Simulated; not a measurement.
SrTiO$_{3}$

Input file:

```
crystal:
  lattice:
    - [3.9258415304, 0.0, 0.0]
    - [0.0, 3.9258415304, 0.0]
    - [0.0, 0.0, 3.988437501]
  atoms:
    - { symbol: Sr, position: [0.5, 0.5, 0.5081637248] }
    - { symbol: Ti, position: [0.0, 0.0, 0.0102563992] }
    - { symbol: O, position: [0.5, 0.0, 0.9753342346] }
    - { symbol: O, position: [0.0, 0.5, 0.9753342346] }
    - { symbol: O, position: [0.0, 0.0, 0.4749123568] }
basis:
  ecutwfc: 500
kpoints:
  mp_grid: { grid: [8, 8, 8] }
  band_path:
    path:
      - [[0.0, 0.0, 0.0], [0.0, 0.5, 0.0], [0.5, 0.5, 0.0], [0.0, 0.0, 0.0], [0.0, 0.0, 0.5], [0.0, 0.5, 0.5], [0.5, 0.5, 0.5], [0.0, 0.0, 0.5]]
      - [[0.0, 0.5, 0.0], [0.0, 0.5, 0.5]]
      - [[0.5, 0.5, 0.0], [0.5, 0.5, 0.5]]
    npoints: 14
hamiltonian:
  xc: r2scan
scf:
  occupations: { method: gaussian, width: 0.02 }
  n_extra_bands: 12
output:
  forces: true
  stress: true
  eigenvalues: true
  populations: true
  dos: { projected: true, de: 0.02, nscf_kmesh: { grid: [12, 12, 12] } }
  bader: true
  write_density: true
  write_potential: true
  elf: true
  volumetric_format: npy
```

Launched as:

```sh
dft run input.yaml --threads 1 --pin off --max-ram 2560MiB --backend cpu --events-out ev --progress --plain --runs-dir out
```

Below, planes, directions and counts refer to the conventional cell (a = 3.93 Å, b = 3.93 Å, c = 3.99 Å, α = 90.00°, β = 90.00°, γ = 90.00°).

Space group P4mm; a structure generated by program, which may or may not match a known phase; computed pressure about −4 GPa in this cell; computed without spin polarisation.

The calculation used an electronic-structure code, DFT r2SCAN, scalar-relativistic, plane waves, PAW.

Core electrons are frozen (PAW), and the valence fields are smoothed inside the atomic spheres.

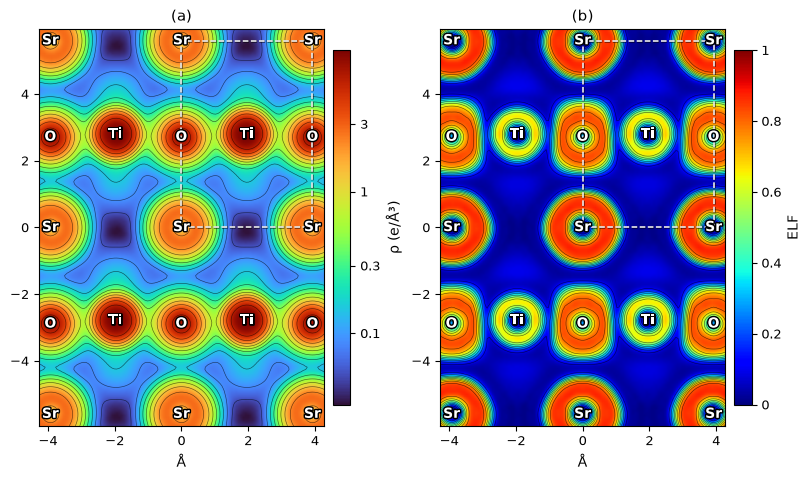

Figure 1. (a) valence pseudo-density; (b) ELF on the (011̄) plane of the conventional cell.

Question: Read the bonding off the picture.

Answer: The section cuts through Sr, Ti and O sites. Sr–O (2.71 Å): the density is about 0.16 e/Å³ at the midpoint; the ELF is about 0.05 at the midpoint (an ionic contact with no shared pair). Ti–O (1.97 Å): ρ is about 0.68 e/Å³ halfway; the ELF peaks at about 0.85 in the valence shell of O, 0.6 Å from its nucleus, and is about 0.20 at the midpoint (no localised pair shows between them). Sr–O (2.89 Å): ρ at the midpoint is about 0.11 e/Å³; the ELF is about 0.05 at the midpoint; a closed-shell, largely ionic contact. Between the atoms the lowest density in this plane is 0.03 e/Å³. The features right at Sr and Ti lie inside the PAW spheres, where the map follows smoothed inner orbitals and isn't to be read closely.

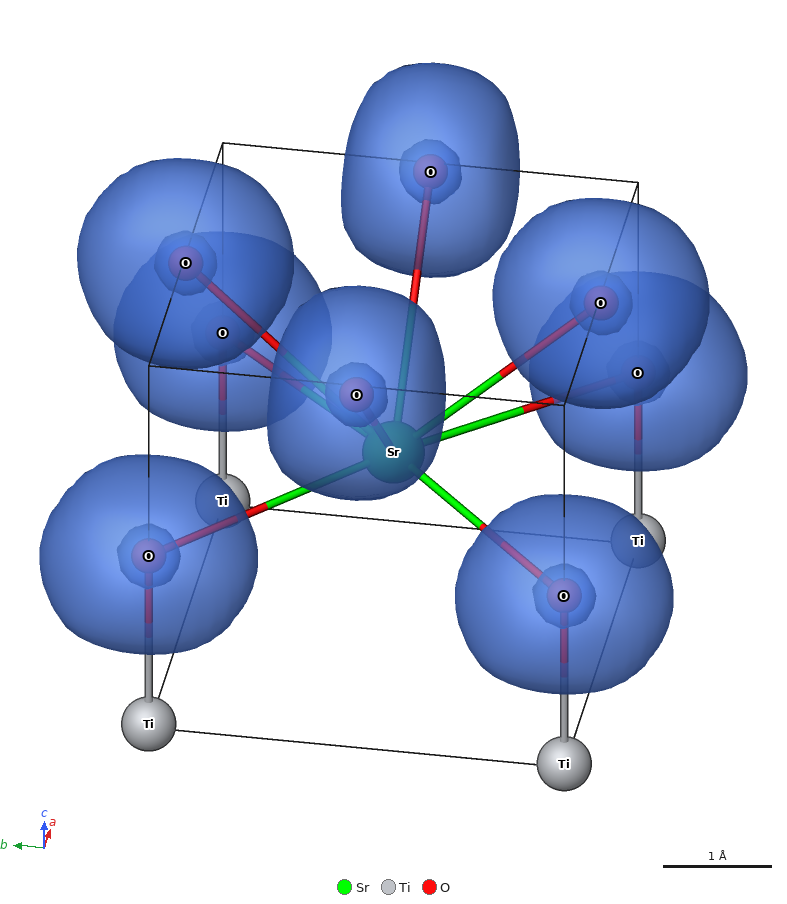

Figure 2. Isosurface of the ELF at 0.6 (blue), seen at an oblique angle. Only the valence region is drawn (cores and ρ < 0.01 e/Å³ removed). Sticks mark near contacts.

Question: Identify the bonds, lone pairs and shells in this picture.

Answer: The ELF exceeds this value in three regions wrapped around O (the valence shell of each), counted in one cell of 5 atoms. Any copies at cell faces, edges or corners count once.


Ti–O (1.85 Å): the ELF peaks at about 0.80 in the valence shell of O, 0.6 Å from its nucleus, and is about 0.25 at the midpoint (no shared electron pair shows on this line).

Question: Does the calculation make it a metal, or give it a gap?

Answer: It is gapped, with a Kohn–Sham gap of 2.3 eV at the computed k-points, an upper bound to the gap of this method.

Question: What Bader charges does the calculation give?

Answer: Electrons move from Sr and Ti towards O. Bader charges: Sr +1.64, Ti +2.32 and O −1.32 e.

The r2SCAN single point behind this (5 atoms in its input) needed 2.7 min (wall time) on one thread of Arm Neoverse V1, with a peak memory of 0.61 GiB. The host was shared, so the time is rough. The program was a development build.
